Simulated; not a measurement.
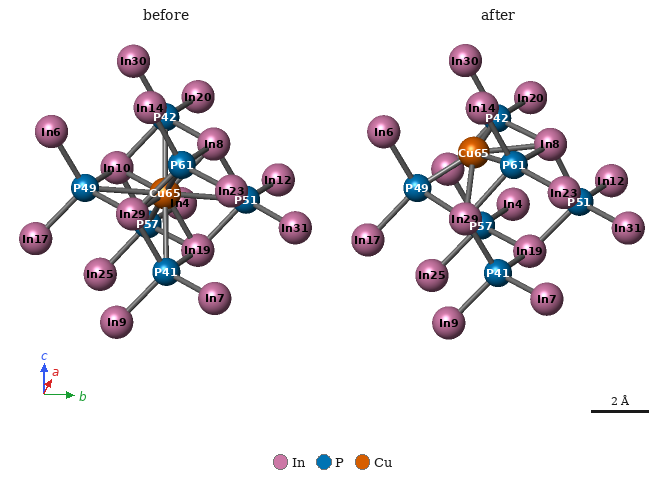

The structure of a defect cell of composition In$_{32}$P$_{32}$Cu (cell charge +1) before (left) and after (right) a relaxation, at one scale.

Style: ball-and-stick. Shown: the atoms within 5.0 Å of the atom that moves most (axes of the cell of the calculation (origin shifted)), from a free direction.

All numbers below come from DFT, PBEsol, PAW, plane waves. Set-up: plane-wave cutoff 420 eV; k-point mesh 1 × 1 × 1; mesh shifted by (0.25, 0.25, 0.25); no spin polarisation; atoms relaxed in a fixed cell; force threshold 0.03 eV/Å; at most 80 steps.

### Summarise the run.

After 15 geometry steps the energy has fallen by 1.505 eV per cell of the calculation. The largest force component goes from 1.2 to 0.0074 eV/Å. The atom that moves furthest is Cu65 (1.85 Å along [1 −1 1]). Largest moves by element: Cu 1.85 Å, In 0.19 Å, P 0.09 Å. The lattice vectors keep their values. Among the contacts that change: In19–Cu65 2.547 → 4.441 Å, P51–Cu65 2.938 → 4.357 Å, P57–Cu65 2.966 → 4.368 Å, P41–Cu65 2.985 → 4.367 Å. Near contacts open, among them: In19–Cu65 (2.55 → 4.44 Å). Bond angles that change, for instance: In20–P42–Cu65 124.0° → 165.0°, In30–P42–Cu65 127.0° → 86.2°, In6–P49–Cu65 126.2° → 86.4°.

Limits of the set-up: the cell is charged, on a uniform background, and energies carry no finite-size correction.

Time and hardware: the PBEsol relaxation behind this (65 atoms in its input) needed 14 s of wall time on one NVIDIA GB200 GPU, with 8 threads of Arm Neoverse V2. Launch command: `dft run in.yaml --threads 8 --pin off --max-ram 118750MiB --runs-dir r --events-out ev --progress --plain --backend cuda --devices 0, --max-vram 170GiB`. The host was shared, so the time is rough. The program was a development build.
